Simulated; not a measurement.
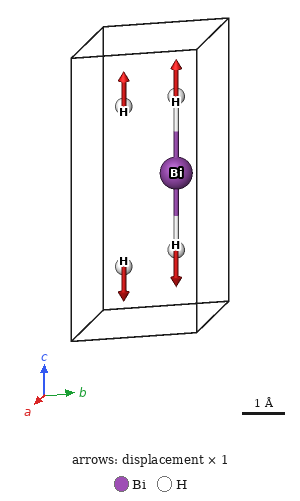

This is a relaxation of a crystal of BiH₄ (a generated structure, set up in P-6m2) (coarse preliminary run). The starting structure is drawn; red arrows show the displacements (the part carried along by the change of the cell is left out), at their true length.

Style: ball-and-stick. Shown: the cell of the calculation, slightly off an axis.

Method: DFT PBE, scalar-relativistic, plane waves, PAW. Set-up: plane-wave cutoff 420 eV; k-point mesh 6 × 6 × 4; occupations gaussian; smearing width 0.1 eV; no spin polarisation; cell and atoms relaxed; force threshold 0.04 eV/Å; at most 70 steps.

**Atoms of which element are displaced furthest, and by how much?**

Hydrogen: up to 0.93 Å, against 0.00 Å for bismuth.

**What did the optimiser do to the structure, and how much energy did it gain?**

Over 18 accepted moves (20 points after the start) the energy falls by 910 meV per atom. The largest force component goes from 1.3 to 0.0099 eV/Å. Pressure: 7.45 GPa at the start and 0.21 GPa at the end. The SCF was repeated twice at an unchanged geometry on a basis and grid sized afresh for the cell, which shifted the energy by 7.4 meV per atom at most. The largest moves relative to the cell, 0.93 Å, are those of H atoms. Bi stays in place. The volume changes by +11.2 %, with a = b 3.122 → 3.631 Å (+16.3 %), c 7.012 → 5.764 Å (−17.8 %). Near-neighbour distances that change, for instance: H–H 3.211 → 0.781 Å, H–H 3.046 → 0.752 Å, Bi–H 1.901 → 2.491 Å, Bi–Bi 3.122 → 3.631 Å. New near contacts form, among them: H–H (3.05 → 0.75 Å). The space group stays P-6m2 (No. 187).

Limits of the set-up: without a dispersion correction the spacing of layers or molecules that only dispersion holds together is unreliable.

Run time: the PBE cell relaxation behind this (5 atoms in its input) took 80 s of wall time on one thread of Intel Xeon at 2.5 GHz (Skylake/Cascade Lake), with a peak memory of 0.36 GiB. The command was `dft run input.yaml --threads 1 --pin off --max-ram 2560MiB --backend cpu --events-out ev --progress --plain --runs-dir out`. The host was shared with other jobs. The program was a development build.
